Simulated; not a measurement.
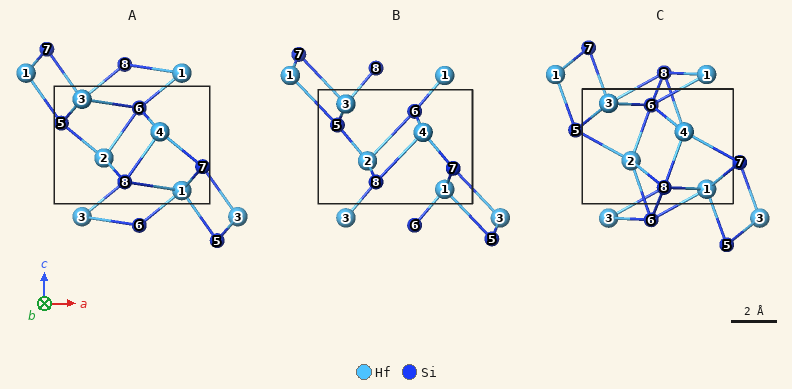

3 geometries from one relaxation of crystalline HfSi (a generated structure, set up in Pnma) (coarse preliminary run), in shuffled order. Style: ball-and-stick. Shown: the cell of the calculation, along the b axis.

These are results of DFT PBEsol, scalar-relativistic, plane waves, PAW, not measurements. Set-up: plane-wave cutoff 420 eV; k-point mesh 4 × 6 × 4; occupations gaussian; smearing width 0.1 eV; no spin polarisation; cell and atoms relaxed; force threshold 0.05 eV/Å; at most 80 steps.

### Put them in the order of the run, from the start to the converged end.

B, A, C. They are steps 0, 3, 9, at +25.191 eV per cell of the calculation, +6.232 eV per cell of the calculation relative to the last. Over 8 accepted moves (9 points after the start) the energy falls by 25.191 eV per cell of the calculation. Largest force component: 9.3 eV/Å at the start, 0.03 eV/Å at the end. Pressure: 60.72 GPa at the start and −0.10 GPa at the end. The SCF was repeated once at an unchanged geometry on a basis and grid sized afresh for the cell, which shifted the energy by 0.5 meV per cell of the calculation at most. The largest moves relative to the cell, 1.18 Å, are those of Si5, Si6, Si7 and Si8. Si5 goes along [−3 0 −1]. Largest moves by element: Si 1.18 Å, Hf 0.03 Å. The drawn cell changes as follows: a 7.002 → 6.852 Å (−2.1 %), b 3.754 → 3.747 Å (−0.2 %), c 5.164 → 5.199 Å (+0.7 %); the volume changes by −1.6 %. Among the contacts that change: Hf1–Si8 3.653 → 2.688 Å, Hf1–Si5 3.616 → 2.829 Å, Si5–Si7 3.231 → 2.452 Å, Hf1–Si6 2.124 → 2.874 Å. New near contacts form, among them: Hf1–Si5 (3.62 → 2.83 Å), Hf1–Si8 (3.65 → 2.69 Å), Hf2–Si6 (3.62 → 2.83 Å), Hf2–Si7 (3.65 → 2.69 Å). Bond angles that change, for instance: Hf1–Si6–Hf2 176.5° → 138.7°, Hf4–Si6–Hf4 122.5° → 88.4°, Si8–Hf2–Si8 122.5° → 88.4°. The space group stays Pnma (No. 62).

Timing: the PBEsol cell relaxation behind this (8 atoms in its input) took 32 s (wall time) on 8 threads of Arm Neoverse V2, with a peak memory of 0.9 GiB. Command: `dft run input.yaml --threads 8 --pin off --max-ram 15360MiB --backend cpu --events-out ev --progress --plain --runs-dir out`. The host was shared, and the program was a development build.
